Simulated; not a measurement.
Geometry relaxation of Si48C16 (part 2 of 2)

Si48C16 (P1, 64 atoms in the cell); DFT, PBEsol, PAW, plane waves; cutoff 420 eV, 1×1×1 k-mesh, Fermi–Dirac smearing of 0.01 eV. The structure was built on a prototype by a generator.

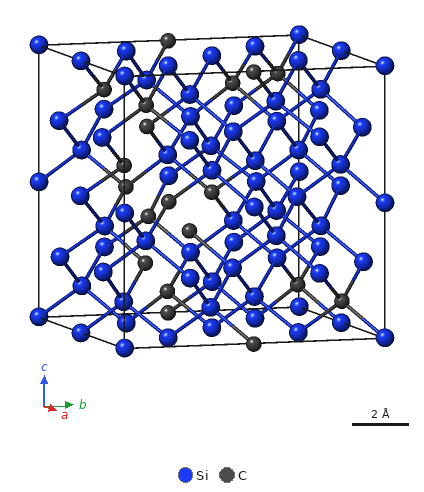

Fig. 1: The starting structure (ball-and-stick view of the cell of the calculation, seen slightly off an axis).

### Log, continued
```
relax step  12: F+E_penalty+E_count = -33756.56116343 eV  Δ(F+E_penalty+E_count) = -1.223e-3 eV  max|allowed force component| = 1.861e-2 eV/Å  Δτ_max = 0.0079 Å  P = -0.017 GPa  Ω = 950.839 Å³  energy of the carried Pulay correction = +1.780e-2 eV  fix = [alpha, beta, gamma, b/a, c/a]  reactions: b/a -1.360, c/a +0.165 GPa; alpha -0.741, beta +1.704, gamma -0.877 GPa/rad  (6 SCF iters, dr2 thresho
Initial wavefunctions: pseudopotential atomic-orbital guess (no wavefunctions were taken with the density)
iter 1 solved again at ethr=1.50e-7 eV; its pass at ethr=3.10e-3 eV (dr2=3.83e-4 eV) is discarded
SCF iter   1: F=—  HF=-33756.538822 eV  |F-HF|=—  |Δ(HF+E_count)|=         —  Δρ=8.64e-5  dr2=1.19e-5  ethr=1.50e-7  ⟨swp⟩=15.0  Hψ=1830  notcnv=0  defer=1
preconditioner: auto → Resta (q_TF=auto, 2.192 Å⁻¹)  ε∞=5.6  [insulator: Δε(μ)=0.218 eV  Ē_g=9.009 eV  σ=0.010 eV  W_gap=1.00  n_scr=170 (ndim 8)  ℏωp=19.3 eV  f_vac=0.000  D(μ)=0.01/eV (n_scr^D=0)  ε∞_Penn≈5.6]
SCF iter   2: F=—  HF=-33756.538885 eV  |F-HF|=—  |Δ(HF+E_count)|=   6.31e-5  Δρ=4.44e-5  dr2=2.49e-6  ethr=4.65e-9  ⟨swp⟩=3.0  Hψ=393  notcnv=0
SCF iter   3: F=—  HF=-33756.538890 eV  |F-HF|=—  |Δ(HF+E_count)|=   5.21e-6  Δρ=4.27e-6  dr2=2.99e-8  ethr=9.73e-10  ⟨swp⟩=2.0  Hψ=263  notcnv=0
iter 4 did not close the SCF: its close was put off for the readings that it lacked (scf_convergence_deferred on its scf_iter line)
SCF iter   4: F=-33756.538890 eV  HF=-33756.538890 eV  |F-HF|=1.38e-10  |Δ(HF+E_count)|=   4.66e-8  Δρ=3.27e-7  dr2=5.43e-10  ethr=1.17e-11  ⟨swp⟩=2.0  Hψ=266  notcnv=0
iter 5 did not close the SCF: its close was put off for the readings that it lacked (scf_convergence_deferred on its scf_iter line)
SCF iter   5: F=-33756.538890 eV  HF=-33756.538890 eV  |F-HF|=4.37e-11  |Δ(HF+E_count)|=  9.46e-11  Δρ=4.41e-8  dr2=1.97e-11  ethr=1.00e-12  ⟨swp⟩=1.0  Hψ=138  notcnv=0
SCF iter   6: F=-33756.538890 eV  HF=-33756.538890 eV  |F-HF|=0.00e0  |Δ(HF+E_count)|=  1.46e-11  Δρ=1.14e-8  dr2=1.29e-12  ethr=1.00e-12  ⟨swp⟩=8.0  Hψ=812  notcnv=0
SCF 13 converged in 6 iterations: F = -33756.538890 eV  dr2 = 1.29e-12
relax step  13: F+E_penalty+E_count = -33756.53889001 eV  Δ(F+E_penalty+E_count) = +2.227e-2 eV  max|allowed force component| = 1.862e-2 eV/Å  Δτ_max = 0.0000 Å  P = -0.043 GPa  Ω = 950.839 Å³  fix = [alpha, beta, gamma, b/a, c/a]  reactions: b/a -1.360, c/a +0.165 GPa; alpha -0.741, beta +1.704, gamma -0.879 GPa/rad  stress off target by 4.28e-2 GPa on what of the cell is left free  SCF on the ba
```

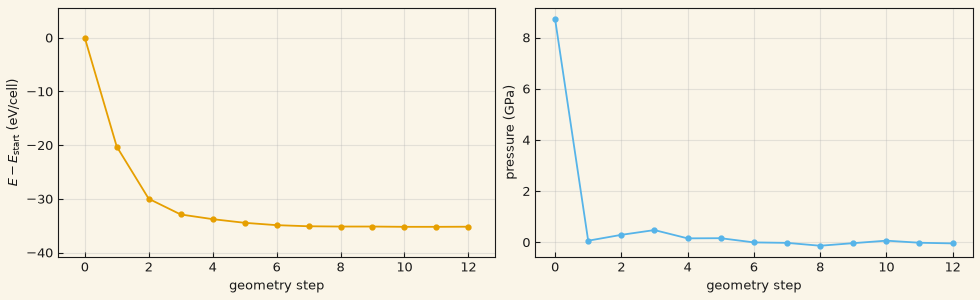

Fig. 2: Progress of the relaxation, step by step (the first geometry is step 0 here and step 1 in the log).

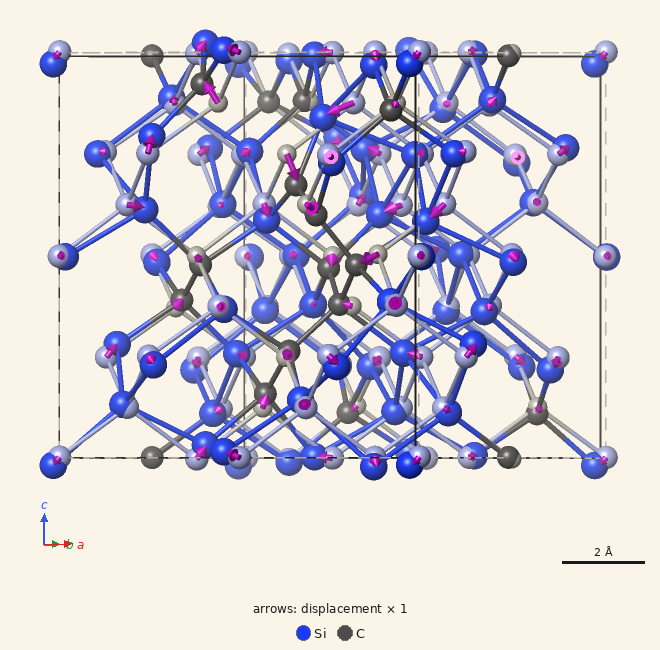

Fig. 3: Start (faint) and end (solid) with the displacements (without the part carried along by the change of the cell) as pink arrows, at true length (ball-and-stick view of the cell of the calculation, seen at an oblique angle). Over 12 geometry steps the energy falls by 35.177 eV per cell of the calculation. Largest force component: 7.1 eV/Å at the start, 0.019 eV/Å at the end. Pressure: 8.73 GPa at the start and −0.04 GPa at the end. The atom that moves furthest relative to the cell is Si46 (0.76 Å). By element the largest moves are Si 0.76 Å, C 0.74 Å. The volume changes by −2.8 %, with a = b = c 9.926 → 9.833 Å (−0.9 %). Distances before and after: C51–C61 2.139 → 1.498 Å, C52–C62 2.166 → 1.593 Å, C51–C53 2.192 → 1.621 Å, C53–C64 2.232 → 1.677 Å. New near contacts form: C50–C64 (2.10 → 1.60 Å), C51–C53 (2.19 → 1.62 Å), C51–C61 (2.14 → 1.50 Å), C52–C62 (2.17 → 1.59 Å). Among the angles that change: Si23–C53–Si35 112.8° → 85.6°, Si17–Si46–Si32 109.7° → 83.6°, Si21–Si43–Si48 108.1° → 82.0°. The space group stays P1 (No. 1). (Atoms are counted from 1 in the order of the input.)

```
SCF converged after 6 iterations
Free energy (F): -33756.538890 eV
Harris-Foulkes:  -33756.538890 eV  (|F-HF|=0.00e0)
Internal energy: -33756.538881 eV  (E = F + TS)
E sigma→0 (E₀):  -33756.538886 eV
Entropy (-TS):   -0.000009 eV (-0.000 meV/atom)
Fermi energy:    8.321720 eV
--- Per-component energies (eV) ---
  E_band       = 525.571786
  E_kinetic    = 3408.291680
  E_local      = -3589.435163  (includes V_loc(G=0)·N_el)
  E_nonlocal   = 1667.401990
  E_hartree    = 1241.720815
  E_xc         = -3406.569073
  E_vxc        = -3222.473017  (∫ρ·V_xc dr)
  E_paw        = -25471.156742  (= ΣΔE_a)
  E_vpaw       = -221.655755  (= ΣTr[D̂ρ^β])
  E_aug_tail   = 0.000399  (compensation charges beyond the density's cutoff)
  E_ewald      = -7608.645306
  E_core_change = 1.852520  (= ΣΔE_core)
  E_smearing   = -0.000009  (= −TS)
  E_closure    = -0.000000  (closes the sum)
  Σ components = -33756.538890   (vs F -33756.538890, Δ=0.00e0)
--- Forces (eV/Å), atoms counted from 1 ---
  atom   1  Si    -0.00791546     0.00350091    -0.00266770
  atom   2  Si    -0.00114982     0.00940599    -0.00325961
  atom   3  Si    -0.00047960    -0.00723182     0.00293302
  atom   4  Si    -0.00272777     0.00888482     0.00144736
  atom   5  Si     0.00191641     0.00624490     0.00915088
  atom   6  Si     0.00472574    -0.00347420    -0.00302850
  atom   7  Si    -0.00591244     0.00123406     0.00548449
  atom   8  Si     0.00393728    -0.01114578     0.00588200
  atom   9  Si    -0.00343219     0.00227781     0.00091433
  atom  10  Si     0.00138902    -0.00124862     0.00157603
  atom  11  Si    -0.00337852     0.00528206    -0.00290308
  atom  12  Si     0.00245635    -0.00288749    -0.00078591
  atom  13  Si     0.00554569    -0.00489024    -0.00604039
  atom  14  Si     0.01126490    -0.00612523    -0.01053899
  atom  15  Si     0.00295667    -0.00280898    -0.00431678
  atom  16  Si     0.00805984    -0.00100297     0.00142661
  atom  17  Si    -0.00340274     0.00226442    -0.00058127
  atom  18  Si    -0.00373474     0.00074727    -0.00210542
  atom  19  Si    -0.00762280     0.00366484     0.00254435
  atom  20  Si     0.01479414     0.00224068     0.00001018
  atom  21  Si     0.00040669     0.00290613     0.00283163
  atom  22  Si    -0.00305374    -0.00017753    -0.00169819
  atom  23  Si    -0.00429528     0.00149627     0.00345858
  atom  24  Si     0.00139751     0.00122112     0.00335968
  atom  25  Si     0.00680722     0.00611187     0.00112663
  atom  26  Si     0.00026755     0.00117639     0.00298078
  atom  27  Si     0.01185618    -0.00315378     0.00138315
  atom  28  Si     0.00490736    -0.00739621    -0.00398964
  atom  29  Si    -0.00996016    -0.00037694     0.00117305
  atom  30  Si    -0.00989697    -0.00122736     0.00791245
  atom  31  Si    -0.00604716    -0.00604873     0.00036435
  atom  32  Si    -0.00040880    -0.00689315     0.00126332
  atom  33  Si     0.00205450     0.00261606    -0.00142013
  atom  34  Si    -0.00354504     0.00186943    -0.00576557
  atom  35  Si    -0.00194200     0.00507421     0.00530633
  atom  36  Si    -0.00021756    -0.00316548     0.00132112
  atom  37  Si    -0.00683092     0.00153186     0.00817617
  atom  38  Si     0.00301646    -0.00078861    -0.00629733
  atom  39  Si    -0.00238426     0.00068931    -0.00468255
  atom  40  Si    -0.00461219     0.00707107     0.00231983
  atom  41  Si    -0.00056859     0.00558655     0.00224319
  atom  42  Si     0.00621353     0.00134847     0.00185018
  atom  43  Si    -0.00252973     0.00023002     0.00147560
  atom  44  Si    -0.00248258    -0.00472090     0.00899724
  atom  45  Si    -0.00312569    -0.00204108     0.00202423
  atom  46  Si    -0.00776711    -0.01583371    -0.00669450
  atom  47  Si     0.00012761     0.00581572    -0.00505964
  atom  48  Si    -0.00086477     0.00504662    -0.00382784
  atom  49  C      0.00604400     0.00479617     0.00218344
  atom  50  C     -0.00053620    -0.01069868     0.00429840
  atom  51  C     -0.01170019     0.01565629     0.00081560
  atom  52  C     -0.00058301    -0.00124310    -0.00390075
  atom  53  C     -0.00937504    -0.00219140     0.00154348
  atom  54  C     -0.00031417    -0.00776616     0.00041875
  atom  55  C     -0.00951481     0.00376422     0.00588036
  atom  56  C      0.00327293    -0.00883324    -0.00461722
  atom  57  C      0.01708852     0.00034833    -0.00547819
  atom  58  C     -0.00200972     0.00794663    -0.00839112
  atom  59  C      0.01862351    -0.00160748    -0.00402941
  atom  60  C     -0.00370044     0.00286081     0.00092540
  atom  61  C      0.01129311    -0.01487628    -0.01684838
  atom  62  C     -0.00112718     0.00154170    -0.00213144
  atom  63  C     -0.00112275     0.00919054     0.00112717
  atom  64  C     -0.00015085    -0.00178793     0.01293021
  max |Σ_I F_I| component: 4.41e-7 eV/Å
--- Stress (GPa, compression-positive) ---
        1.151922       0.878986      -1.704048
        0.878986      -1.402766       0.741404
       -1.704048       0.741404       0.122479
  P = ⅓ Tr σ = -0.0428 GPa (-0.428 kbar)
--- Band table (eV) ---
  k-point 0: bands = ["-8.0308", "-6.9230", "-6.5103", "-6.0832", "-5.8345", "-5.7526", "-5.5252", "-5.0237", "-4.9586", "-4.7928", "-4.7244", "-4.2252", "-3.8655", "-3.6274", "-3.3201", "-3.0249", "-2.8038", "-2.6825", "-2.6139", "-2.3264", "-2.2244", "-2.0048", "-1.8702", "-1.7705", "-1.6837", "-1.5693", "-1.5208", "-1.5065", "-1.4076", "-1.3629", "-1.2455", "-1.1727", "-0.6199", "-0.5705", "-0.3271", "-0.2758", "-0.1340", "0.1048", "0.1813", "0.4552",
      "0.4921", "0.5977", "0.6962", "0.7293", "0.7872", "0.9655", "1.0472", "1.1262", "1.1561", "1.1756", "1.2968", "1.3576", "1.4495", "1.5242", "1.6305", "1.6913", "2.2258", "2.3024", "2.3823", "2.5780", "2.5990", "2.7345", "2.8579", "2.8842", "2.9867", "3.0046", "3.1300", "3.1911", "3.2466", "3.2936", "3.3674", "3.3920", "3.4334", "3.4870", "3.5505", "3.6378", "3.7099", "3.8308", "3.8547", "3.8664",
      "4.0823", "4.1137", "4.1404", "4.2026", "4.3811", "4.4912", "4.5288", "4.5624", "4.6211", "4.6956", "4.8037", "4.8995", "4.9410", "5.0072", "5.0188", "5.1494", "5.1597", "5.3906", "5.3985", "5.4706", "5.5748", "5.6371", "5.6951", "5.7124", "5.7782", "5.8626", "5.9148", "5.9480", "6.1501", "6.2544", "6.2978", "6.3318", "6.3978", "6.4359", "6.6784", "6.8013", "6.9495", "7.0754", "7.0945", "7.1595",
      "7.1692", "7.3628", "7.5978", "7.6730", "7.8317", "7.9443", "8.0908", "8.2129", "8.4306", "8.4889", "8.8017", "8.9002", "9.0154", "9.0723", "9.1159", "9.2280", "9.3309", "9.3386", "9.4646", "9.5597", "9.5855", "9.6563", "9.7522", "9.7835", "9.8210", "9.9001", "9.9553", "9.9769", "10.0527", "10.0791", "10.1259", "10.2100", "10.2988", "10.4385", "10.5675", "10.6870", "10.7824", "10.9036", "11.0762", "11.1641",
      "11.2536", "11.3192", "11.4027", "11.4788", "11.5248", "11.6134", "11.6466", "11.7195", "11.8502", "11.8649", "11.9917", "12.0694", "12.1044", "12.1063", "12.3052", "12.3802", "12.4646", "12.4876", "12.5799", "12.6096", "12.6535", "12.7082", "12.7232", "12.7567", "12.8793", "12.9142", "12.9683", "13.0774", "13.1058", "13.2202", "13.2984", "13.3431"]
--- Relaxed structure (12 steps of the walk, 12 accepted, 1 SCFs on fresh bases) ---
  F+E_penalty+E_count = -33756.53889001 eV   max|allowed force component| = 1.862e-2 eV/Å   (the final SCF, on the basis selected at the relaxed cell)
  cell:  # Å, volume = 950.8386 Å³
    - [9.83336733369671, -3.5207017918920817e-112, 4.455136827473175e-112]
    - [-3.5207017918920817e-112, 9.83336733369671, -1.0570317530827213e-111]
    - [4.455136827473175e-112, -1.0570317530827213e-111, 9.83336733369671]
  atoms:
    - { symbol: Si, position: [-0.012339391672487206, -0.0071847652623233844, -0.018325861783119974] }
    - { symbol: Si, position: [1.0060469527434968, 0.021460344212408403, 0.5008878232874583] }
    - { symbol: Si, position: [1.0291561062682457, 0.4724612917293006, 0.48731315828725064] }
    - { symbol: Si, position: [0.46130877262079206, 1.0023097570665362, 0.015064902946535489] }
    - { symbol: Si, position: [0.5210154951348609, 1.0377106551919655, 0.5193425562351937] }
    - { symbol: Si, position: [0.46339636504868015, 0.4877346964608838, 0.003277844528283529] }
    - { symbol: Si, position: [0.1151981629982906, 0.12319930128256501, 0.13328747671706107] }
    - { symbol: Si, position: [0.16229008869387096, 0.15023732511224983, 0.6183835653911601] }
    - { symbol: Si, position: [0.11787818600946225, 0.6041715527861304, 0.11132638631713378] }
    - { symbol: Si, position: [0.13390157248291984, 0.6263644148169268, 0.632016135014948] }
    - { symbol: Si, position: [0.6005297499894235, 0.14833585555976425, 0.1439224341995615] }
    - { symbol: Si, position: [0.6212517499093442, 0.6184820538611382, 0.11589505217049778] }
    - { symbol: Si, position: [0.5960974499943464, 0.5838787037775769, 0.6062472234288387] }
    - { symbol: Si, position: [0.2779573029883295, 0.2555332645586068, 1.0325092438161791] }
    - { symbol: Si, position: [0.2523468506487642, 0.7574363551472577, 0.9902813071285617] }
    - { symbol: Si, position: [0.2746047615736672, 0.752125330905811, 0.5042976988030408] }
    - { symbol: Si, position: [0.7636987551039899, 0.22976803988201686, -0.02191649873976908] }
    - { symbol: Si, position: [0.7641740439866783, 0.7716538984825921, 0.005977066178953974] }
    - { symbol: Si, position: [0.7467856855407464, 0.7368772707048228, 0.5059828948429415] }
    - { symbol: Si, position: [0.39503600193072763, 0.3607087005108459, 0.592690062714028] }
    - { symbol: Si, position: [0.38800840436921186, 0.89307577932437, 0.6538453757589258] }
    - { symbol: Si, position: [0.8937109050194462, 0.38240418041022883, 0.11259920689500658] }
    - { symbol: Si, position: [0.8479708341657004, 0.3488254743806275, 0.5889290314693524] }
    - { symbol: Si, position: [0.8691076032641851, 0.8883072094093665, 0.6360996600732187] }
    - { symbol: Si, position: [0.2714139650232478, -0.013355491742841714, 0.2316053385107245] }
    - { symbol: Si, position: [0.2514027619989281, 1.0176276914826752, 0.8000266645208852] }
    - { symbol: Si, position: [0.2569150118059982, 0.46545452350209, 0.25981896413247685] }
    - { symbol: Si, position: [0.274370846952963, 0.5007059699237881, 0.7635647342535619] }
    - { symbol: Si, position: [0.7754215538175658, 0.006592931737633512, 0.22717370550923074] }
    - { symbol: Si, position: [0.7377312658202998, 1.051988571095317, 0.7353308861658425] }
    - { symbol: Si, position: [0.7246571733307245, 0.46631635182642256, 0.26099961145300704] }
    - { symbol: Si, position: [0.7481041232849754, 0.4819443804062156, 0.7550583552971111] }
    - { symbol: Si, position: [0.3812451212257747, 0.15699244986457403, 0.3700137782266324] }
    - { symbol: Si, position: [0.4030014148820262, 0.5986071683447094, 0.3823722535896601] }
    - { symbol: Si, position: [0.8463110583105458, 0.16143120860699267, 0.38847818020974334] }
    - { symbol: Si, position: [0.8775748280420186, 0.6077765156701755, 0.3646734299109416] }
    - { symbol: Si, position: [0.8973110590656594, 0.6139868971333601, 0.8919790595278877] }
    - { symbol: Si, position: [0.02178458175381838, 0.2714852976156337, 0.28258058109634837] }
    - { symbol: Si, position: [0.986997914647526, 0.2343074017951978, 0.7572779722814441] }
    - { symbol: Si, position: [0.9827060207868381, 0.7622617821099338, 0.21986634455041704] }
    - { symbol: Si, position: [1.0204621887339123, 0.7721485534338419, 0.7723434784608009] }
    - { symbol: Si, position: [0.47848223913750276, 0.7607141134642862, 0.2287701814553764] }
    - { symbol: Si, position: [0.48560243663286234, 0.7140508692289514, 0.7694654549315212] }
    - { symbol: Si, position: [0.11785402148043393, 0.3812251347342101, 0.8961088377527875] }
    - { symbol: Si, position: [0.1263222996427638, 0.869991337915098, 0.3683133784279197] }
    - { symbol: Si, position: [0.5707212100058098, 0.3272013176503194, 0.8476423326119074] }
    - { symbol: Si, position: [0.6253486667854777, 0.8873713088233905, 0.36590873564001447] }
    - { symbol: Si, position: [0.6141328055591344, 0.8921563910186308, 0.8688487727737424] }
    - { symbol: C, position: [1.0027254356232644, 0.49745617409424436, 1.0013953274452185] }
    - { symbol: C, position: [0.5161830374471037, 0.4626889104925385, 0.4732452203075886] }
    - { symbol: C, position: [0.6302667549557003, 0.17566389754344497, 0.6048785276066153] }
    - { symbol: C, position: [0.2583821994682328, 0.2667733351819571, 0.4808874563342289] }
    - { symbol: C, position: [0.6992075169802914, 0.2592973937209236, 0.4806558826012237] }
    - { symbol: C, position: [0.39132356485347175, 0.3606867634786971, 0.15962248527068695] }
    - { symbol: C, position: [0.36259573711711124, 0.8632188451972219, 0.11374575479852128] }
    - { symbol: C, position: [0.8797258991566398, 0.8884074041402686, 0.1102594479868686] }
    - { symbol: C, position: [0.34129895731302295, 0.1148295282797887, 0.9314314430773106] }
    - { symbol: C, position: [0.364217353079607, 0.6227980539139341, 0.8900471295820223] }
    - { symbol: C, position: [0.8727865509934701, 0.11293085464931393, 0.8657601189466424] }
    - { symbol: C, position: [0.5009496919630329, 0.27754198566954164, 0.2658349005525282] }
    - { symbol: C, position: [0.5289528524249429, 0.2613207383893452, 0.6797987267592611] }
    - { symbol: C, position: [0.15809778108976638, 0.35903181211957574, 0.3933068180077405] }
    - { symbol: C, position: [0.12804586589845954, 0.8861196115757476, 0.8875785609261412] }
    - { symbol: C, position: [0.6007988240963825, 0.35784432560118257, 0.3822354228261766] }
--- Löwdin populations: 64 sites ---
  site symbol       q [e]
     0     Si      3.2105
     1     Si      3.9637
     2     Si      3.7147
     3     Si      3.4201
     4     Si      3.7038
     5     Si      3.5260
     6     Si      4.0254
     7     Si      3.8056
     8     Si      3.7534
     9     Si      4.0147
    10     Si      3.7453
    11     Si      4.0183
    12     Si      3.6988
    13     Si      3.4171
    14     Si      3.2359
    15     Si      3.9640
    16     Si      3.6926
    17     Si      3.7011
    18     Si      3.9800
    19     Si      3.2443
    20     Si      4.0072
    21     Si      3.7025
    22     Si      3.7731
    23     Si      3.9909
    24     Si      3.7268
    25     Si      3.4239
    26     Si      3.4871
    27     Si      3.7704
    28     Si      3.7127
    29     Si      3.5281
    30     Si      3.7702
    31     Si      3.9839
    32     Si      3.4708
    33     Si      3.7848
    34     Si      3.7932
    35     Si      3.9971
    36     Si      3.7281
    37     Si      3.7442
    38     Si      3.7106
    39     Si      3.7249
    40     Si      3.7201
    41     Si      3.7039
    42     Si      3.6979
    43     Si      3.7522
    44     Si      3.9946
    45     Si      3.6654
    46     Si      4.0043
    47     Si      4.0300
    48      C      4.8597
    49      C      4.5969
    50      C      4.3284
    51      C      4.5654
    52      C      4.3678
    53      C      4.5907
    54      C      4.8705
    55      C      4.8349
    56      C      4.8973
    57      C      4.8251
    58      C      4.8371
    59      C      4.3652
    60      C      4.5734
    61      C      4.5981
    62      C      4.8400
    63      C      4.1300
  spilling = 0.010491 (of n_electrons = 256.000000)
```

The run behind this (64 atoms in its input) took 9.6 s of wall time on one NVIDIA GB300 GPU, with 8 threads of Arm Neoverse V2. The host was shared, so the time is rough. The program was a development build.
